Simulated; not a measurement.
**ZrSeS: density, localisation and related maps**

```yaml
crystal:
  lattice:
    - [4.75871, 0.00000, 0.00000]
    - [-2.37936, 4.12117, 0.00000]
    - [0.00000, 0.00000, 7.25375]
  atoms:
    - { symbol: Zr, position: [0.00000, 0.00000, 0.50000] }
    - { symbol: Zr, position: [0.00000, 0.00000, 0.00000] }
    - { symbol: Se, position: [0.33333, 0.66667, 0.50000] }
    - { symbol: Se, position: [0.66667, 0.33333, 0.50000] }
    - { symbol: S, position: [0.33333, 0.66667, 0.00000] }
    - { symbol: S, position: [0.66667, 0.33333, 0.00000] }
```

Space group P6/mmm; a structure generated by program, which may or may not match a known phase.

Level of theory: DFT PBE, scalar-relativistic, plane waves, PAW.

Core electrons are frozen (PAW), and the valence fields are smoothed inside the atomic spheres.

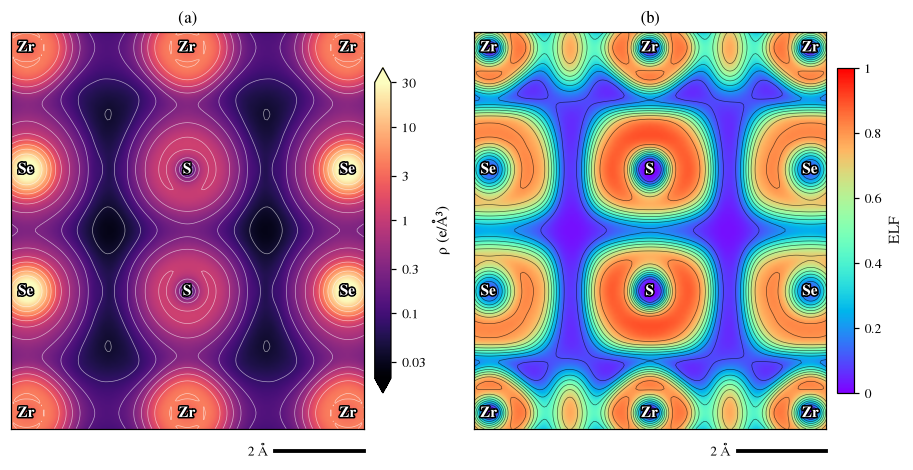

Figure 1. (a) valence electron density; (b) electron localisation function on the (110) plane of the conventional cell.

Read the bonding off the picture.

The section cuts through Zr, Se and S sites.
Zr–Se (2.75 Å): ρ at the midpoint is about 0.36 e/Å³; the ELF is about 0.45 at the midpoint.
Zr–S (2.75 Å): ρ at the midpoint is about 0.33 e/Å³; the ELF peaks at about 0.90 in the valence shell of S, 0.8 Å from its nucleus, and is about 0.40 at the midpoint.
Se–Se (2.75 Å): ρ is about 0.3 e/Å³ halfway; the ELF is about 0.25 at the midpoint.
Between the atoms the lowest density in this plane is 0.03 e/Å³.
The features right at Zr lie inside the PAW spheres, where the map follows smoothed inner orbitals and isn't to be read closely.

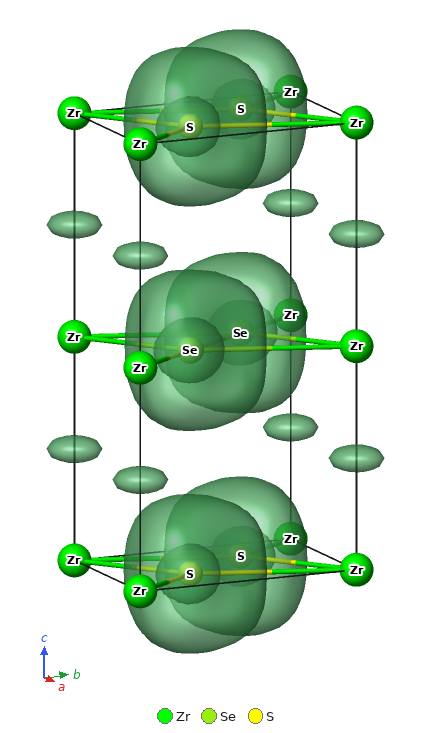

Figure 2. Isosurface of the electron localisation function at 0.65 (green), seen slightly off an axis. Core shells and regions of very low density are left out. Sticks mark near contacts.

Describe the localisation domains.

The surface consists of two regions wrapped around S (the valence shell of each), two regions wrapped around Se (the valence shell of each) and two pockets between the atoms, centred on no nucleus (multi-centre or interstitial), counted in one cell of 6 atoms. Any copies at cell faces, edges or corners count once.

Does the calculation give a band gap?

It has no gap at the Fermi level at this level of theory.

Time and hardware: a run of the PBE cell relaxation behind this (6 atoms in its input) took 12 min (wall time) on one thread of Intel Xeon Platinum 8259CL (Skylake/Cascade Lake), with a peak memory of 0.75 GiB. The command was `dft run input.yaml --threads 1 --pin off --max-ram 2560MiB --backend cpu --events-out ev --progress --plain --runs-dir out`. The host was shared with other jobs. The program was a development build.
